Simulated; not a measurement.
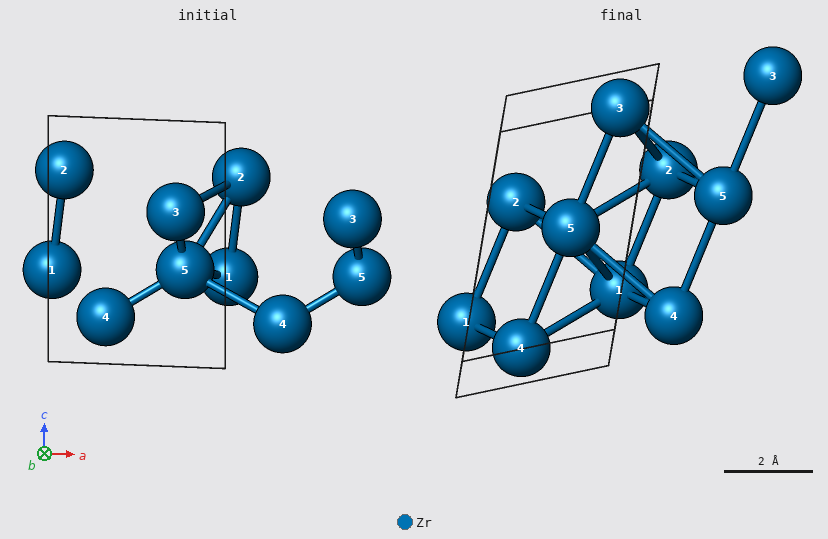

The structure of crystalline Zr (built on the random type) (coarse preliminary run) before (left) and after (right) a relaxation, at one scale.

A ball-and-stick model of the cell of the calculation, repeated 2 × 1 × 1 with one cell outlined, seen along the b axis.

Case: random cell without symmetry.

These are results of an electronic-structure code, DFT PBE, scalar-relativistic, plane waves, PAW, not measurements. (plane-wave cutoff 420 eV; k-point mesh 4 × 4 × 4; occupations gaussian; smearing width 0.1 eV; no spin polarisation; cell and atoms relaxed; force threshold 0.04 eV/Å; at most 70 steps)

Describe what moved and what it gained.

Answer. After 14 accepted moves (17 points after the start) the energy has fallen by 11.584 eV per cell of the calculation. Largest force component: 11 eV/Å at the start, 0.0053 eV/Å at the end. The pressure goes from 22.16 to 0.04 GPa. The line search rejected the trial step at point 12 of the run, counted from 0. At 2 points the geometry stayed and the basis and grid were re-selected for the new cell (energy shift of 39.2 meV per cell of the calculation at most each time). The largest move relative to the cell is that of Zr3, 1.63 Å along [1 0 3]. The drawn cell changes as follows: a 4.203 → 3.744 Å (−10.9 %), b 5.687 → 5.472 Å (−3.8 %), c 5.956 → 6.264 Å (+5.2 %), α 71.5° → 90.0°, β 96.7° → 72.6°, γ 104.6° → 110.0°; the volume changes by −12.4 %. Among the contacts that change: Zr3–Zr4 3.215 → 6.236 Å, Zr1–Zr3 5.258 → 3.116 Å, Zr1–Zr3 (another image) 3.272 → 5.368 Å, Zr2–Zr5 4.976 → 3.177 Å. New bonds form: Zr1–Zr2 (4.51 → 3.12 Å), Zr1–Zr3 (4.34 → 3.12 Å), Zr1–Zr3 (5.26 → 3.12 Å), Zr1–Zr4 (3.76 → 3.12 Å). Among the angles between lasting bonds that change: Zr3–Zr5–Zr4 104.3° → 180.0°, Zr2–Zr3–Zr5 135.1° → 61.2°, Zr3–Zr2–Zr5 113.0° → 179.9°. The space group (tolerance 0.01 Å) goes from P1 (No. 1) to Immm (No. 71).

Limits of the set-up: the k-point mesh is coarse for a cell with partly filled bands.

The PBE cell relaxation behind this (5 atoms in its input) took 41 s of wall time on 4 threads (processor not recorded). The program was a development build.
